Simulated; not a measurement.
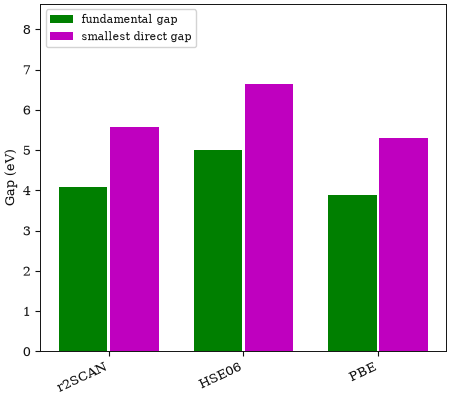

Gaps of C, space group Fd-3m, 2 atoms in the cell, diamond type, hydrostatic strain +4.0%, at several levels of theory on one cell (plane waves and PAW; edges over the mesh and the special points).

How does the gap depend on the level, and does its kind change?

In rising order: PBE 3.90 eV, r2SCAN 4.09 eV and HSE06 5.01 eV. It is indirect at every level.

Time and hardware: 3 timed runs behind this needed 0.55 to 11 s of wall time each, on 2 threads of AMD EPYC 7R13 (Zen 3), plus one NVIDIA H100 GPU for one of the runs. Shared hosts; development build.
